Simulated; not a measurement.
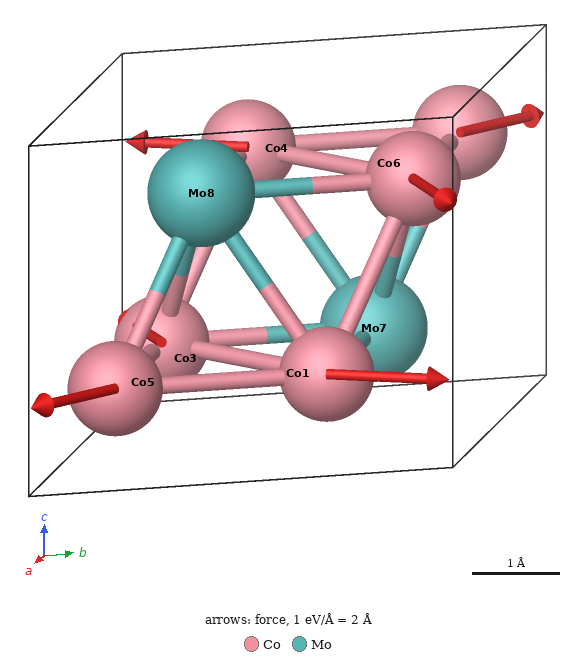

Starting geometry of solid Co₃Mo (a generated structure, set up in P6_3/mmc) with the computed forces as red arrows. A ball-and-stick model of the cell of the calculation, reduced to other axes, seen slightly off an axis. Lengths and directions refer to the drawn axes.

Method: DFT, PAW plane waves, PBE.

The input:
```yaml
crystal:
  lattice:
    - [2.560921, 4.435646, 0.0]
    - [-2.560921, 4.435646, 0.0]
    - [0.0, 0.0, 4.121483]
  atoms:
    - { symbol: Co, position: [0.833, 0.833, 0.25] }
    - { symbol: Co, position: [0.167, 0.666, 0.75] }
    - { symbol: Co, position: [0.334, 0.833, 0.25] }
    - { symbol: Co, position: [0.167, 0.167, 0.75] }
    - { symbol: Co, position: [0.833, 0.334, 0.25] }
    - { symbol: Co, position: [0.666, 0.167, 0.75] }
    - { symbol: Mo, position: [0.3333, 0.3334, 0.25] }
    - { symbol: Mo, position: [0.6666, 0.6667, 0.75] }
  symmetry: { tolerance: 0.0003 }
kpoints:
  mp_grid: { grid: [4, 4, 5], shift: [0, 0, 0] }
magnetization:
  spin_polarized: false
scf:
  occupations: { method: gaussian, width: 0.15 }
hamiltonian:
  pseudopotentials: { kind: paw }
  xc: pbe
basis:
  ecutwfc: 420
output:
  forces: true
  stress: true
  eigenvalues: true
relax:
  max_steps: 40
  cell: {}
```

Launched with:
```bash
dft run input.yaml --threads 1 --pin off --max-ram 2560MiB --backend cpu --events-out ev --progress --plain --runs-dir out
```

### What follows when this structure is relaxed?

It isn't relaxed: the largest force vector, on Co atoms, is 0.72 eV/Å. The atoms end up moving mostly along the starting forces (cosine between the two patterns 1.00). The largest moves relative to the cell, 0.047 Å, are those of Co1, Co2, Co3, Co4, Co5 and Co6. Co4 goes along [−1 −2 0]. Mo stays in place. The drawn cell changes as follows: a = b 5.122 → 5.103 Å (−0.4 %), c 4.121 → 4.072 Å (−1.2 %); the volume changes by −1.9 %. Among the contacts that change: Co1–Co3 2.566 → 2.475 Å, Co1–Co3 (another image) 2.556 → 2.628 Å, Co1–Co2 2.538 → 2.488 Å, Co1–Mo7 2.561 → 2.552 Å. The space group stays P6_3/mmc (No. 194). Over 4 accepted moves (5 points after the start) the energy falls by 16.8 meV per atom. The largest force component goes from 0.72 to 0.00021 eV/Å. Pressure: −4.07 GPa at the start and −0.02 GPa at the end. The SCF was repeated once at an unchanged geometry on a basis and grid sized afresh for the cell, which shifted the energy by 0.2 meV per atom at most.

The run behind this (8 atoms in its input) took 18 s of wall time on one thread of Intel Xeon Platinum 8559C (Emerald Rapids), with a peak memory of 0.45 GiB. The host was shared, and the program was a development build.
